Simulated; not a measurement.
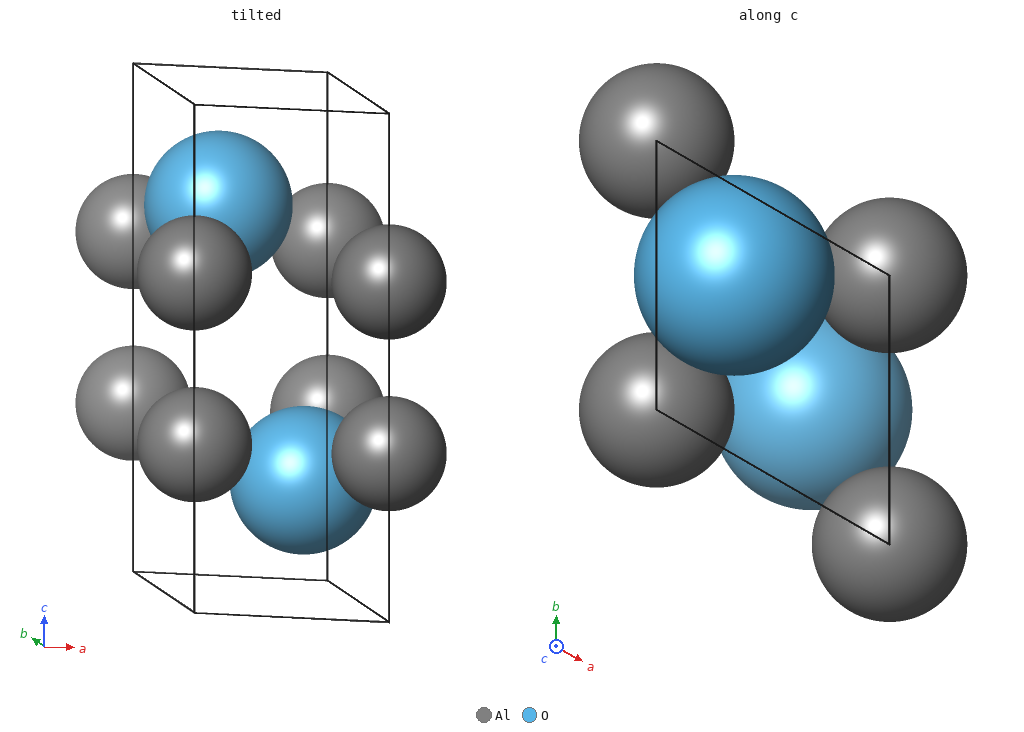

A space-filling rendering, viewed slightly off an axis and along the c axis. The conventional unit cell is outlined; an atom on or near a face, edge or corner is repeated at each equivalent position. Cell: a = 2.97 Å, b = 2.97 Å, c = 7.78 Å, α = 90.00°, β = 90.00°, γ = 120.00°.

The initial geometry was a structure type filled with these elements by a generator (whether the compound takes this form wasn't checked). Earlier steps of the study may have refined or changed the cell and positions. A calculation with the program used it as input.

Question: Describe the crystal.

Answer: The solid is AlO. The atoms follow space group P-3m1 (No. 164); the Bravais lattice is primitive hexagonal. One cell contains 2 Al, 2 O, 4 atoms in all. Around each Al lie three O in a trigonal pyramidal arrangement at about 1.8 Å. Around each O lie three Al in a trigonal pyramidal arrangement at about 1.8 Å. Some metal-metal contacts may not be counted.

Calculation details: unnamed code, DFT PBE, scalar-relativistic, plane waves, PAW; a kinetic-energy cutoff of 420 eV, Brillouin-zone sampling on a 12×12×4 mesh, Gaussian smearing of 0.02 eV, no spin polarisation.

Question: Is the electronic structure metallic or gapped?

Answer: A semiconductor at this level, with a gap of 1.09 eV, indirect.

Question: Give the Bader charge of each element.

Answer: Al +1.75 e; O -1.75 e.

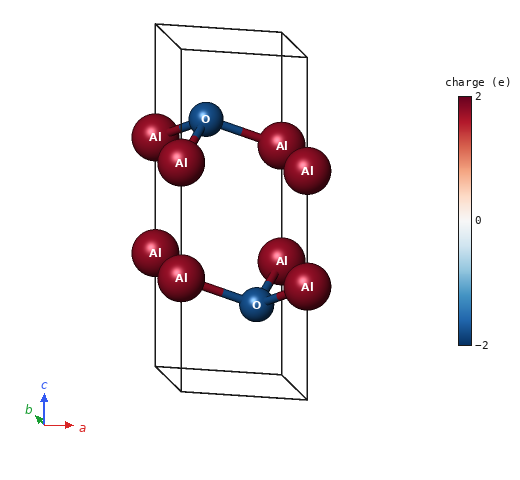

The atoms coloured by those charges. The run's cell of 4 atoms is drawn.

Question: Does this geometry sit at a stationary point of the energy?

Answer: Yes. All forces vanish to within 0.01 eV/Å. The pressure is 0.0 GPa, close to zero.

The PBE single point behind this (4 atoms in its input) took 48 s on one thread of Arm Neoverse V2, with a peak memory of 0.36 GiB. The command was `dft run input.yaml --threads 1 --pin off --max-ram 2048MiB --backend cpu --events-out ev --progress --plain --runs-dir out`. The host was shared, and the program was a development build.
